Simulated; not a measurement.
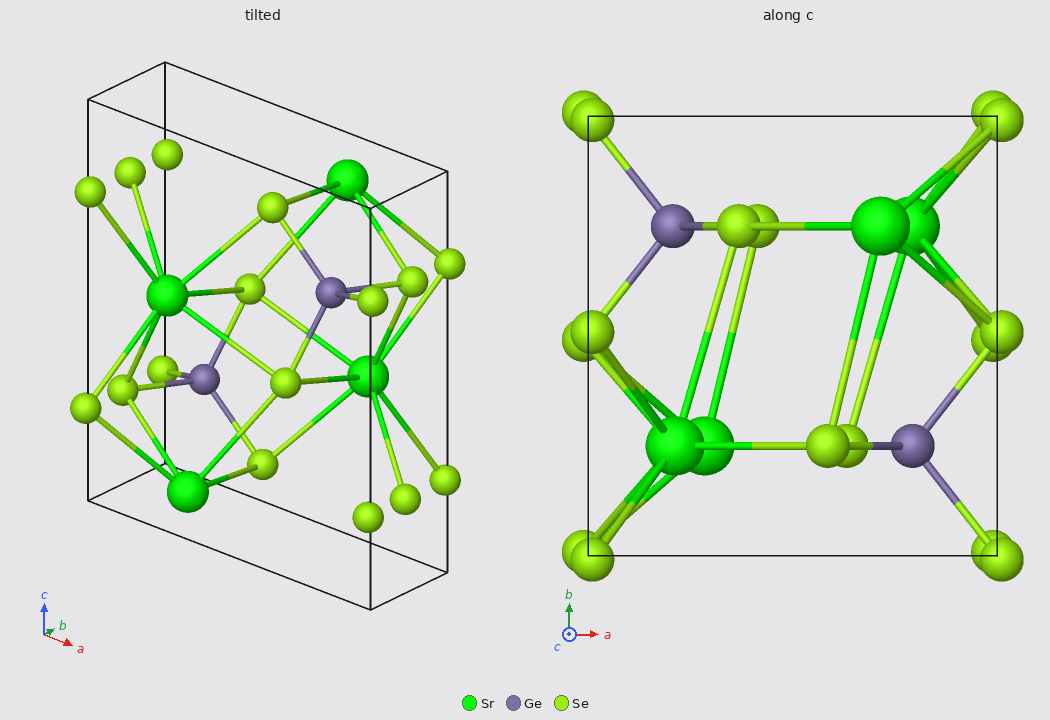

Structure drawing (ball-and-stick), viewed slightly off an axis and along the c axis. The outline marks the conventional unit cell. Cell: a = 6.93 Å, b = 7.03 Å, c = 9.09 Å, α = 90.00°, β = 109.14°, γ = 90.00°.

The geometry is that of a generated cell, made by putting these elements into a known structure type (the compound may or may not exist in this form), without relaxation. It went into a calculation with the program.

**What can be read from this drawing?**

The formula is Sr2GeSe4. The structure has P2_1/m (No. 11) symmetry and a primitive monoclinic lattice. With Z = 2, the cell contains 4 Sr, 2 Ge, 8 Se. Around each Ge lie four Se in a distorted tetrahedral arrangement at about 2.3 Å. Se takes three kinds of site: 2e with five Sr and one Ge (about 3.3 to 3.8 Å to Sr, 2.3 Å to Ge); 4f with four Sr and one Ge in a distorted square pyramidal arrangement (about 3.3 to 3.4 Å to Sr, 2.3 Å to Ge); 2e with four Sr and one Ge (about 3.2 to 3.6 Å to Sr, 2.3 Å to Ge). With all bonds counted the structure is a three-dimensional framework. Leaving out the bonds to Sr, what remains is separate GeSe4 groups.

Computed with DFT, PAW plane waves, r2SCAN. Settings: a cutoff energy of 500 eV, k-points on a 4×4×3 grid, cold smearing of 0.017 eV, no spin polarisation.

**What is the electronic character?**

A semiconductor at this level, with a gap of 1.89 eV on the k-mesh.

**List the Bader charges.**

Sr +1.58 e; Ge +1.07 e; Se -1.09 to -1.03 e.

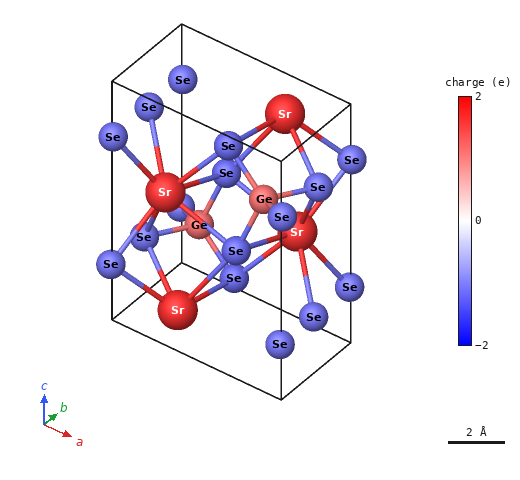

The atoms coloured by those charges. The run's cell of 14 atoms is drawn.

**Do the forces and the stress vanish for this geometry?**

No. The largest force is 0.65 eV/Å, on Se. The pressure is -0.9 GPa, so the cell would contract. The stress isn't hydrostatic: its largest component is 1.8 GPa in size.

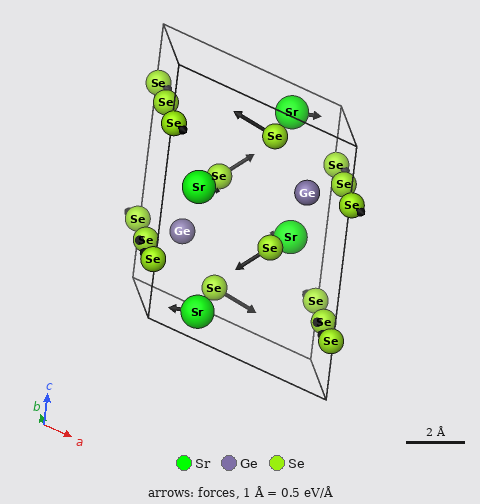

The forces as arrows. The run's cell of 14 atoms is drawn.

The run behind this (14 atoms in its input) took 4.8 min of wall time on one thread (processor not recorded). The program was a development build.
